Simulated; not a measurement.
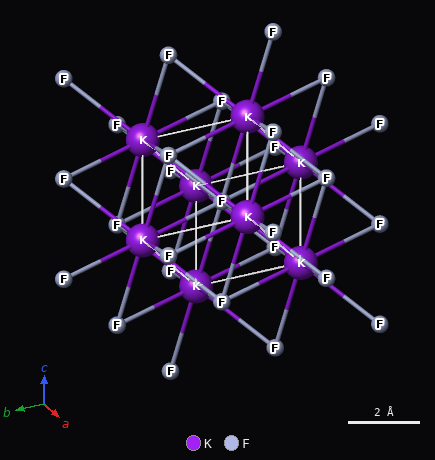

Ball-and-stick representation of a periodic structure, projected from a general direction. The simulation cell is outlined; an atom on or near a face, edge or corner is repeated at each equivalent position. A few atoms beyond the faces are included.

Input used:
```yaml
crystal:
  lattice:
    - [3.3457613923, 0.0, 0.0]
    - [0.0, 3.3457613923, 0.0]
    - [0.0, 0.0, 3.1788706815]
  atoms:
    - { symbol: K, position: [0.0, 0.0, 0.0] }
    - { symbol: F, position: [0.5, 0.5, 0.5] }
kpoints:
  mp_grid: { grid: [8, 8, 8] }
  band_path:
    path: [[0.0, 0.0, 0.0], [0.0, 0.5, 0.0], [0.5, 0.5, 0.0], [0.5, 0.5, 0.5]]
    npoints: 1
hamiltonian:
  xc: pbe
scf:
  occupations: { method: fermi_dirac, width: 0.02 }
  n_extra_bands: 4
output:
  forces: true
  stress: true
  eigenvalues: true
```

The numbers come from an electronic-structure code, DFT, PBE, plane waves, PAW, using cutoff 420 eV, the zone sampled with 8×8×8 points, Fermi-Dirac smearing of 0.02 eV, no spin polarisation.

**What is the electronic character?**

An insulator at this level, with a gap of 5.96 eV, indirect; the smallest direct gap is 6.00 eV.

**Would the cell expand or shrink if it could?**

The computed pressure is -0.8 GPa (stretched: it would shrink). The stress isn't hydrostatic: its largest component is 2.3 GPa in size.

Its origin is a structure type filled with these elements by a generator (whether the compound takes this form wasn't checked). The cell was then strained or its atoms displaced on purpose. It was the input of a calculation with the program.

The PBE single point behind this (2 atoms in its input) took 0.57 s of wall time on 4 threads (processor not recorded). The program was a development build.
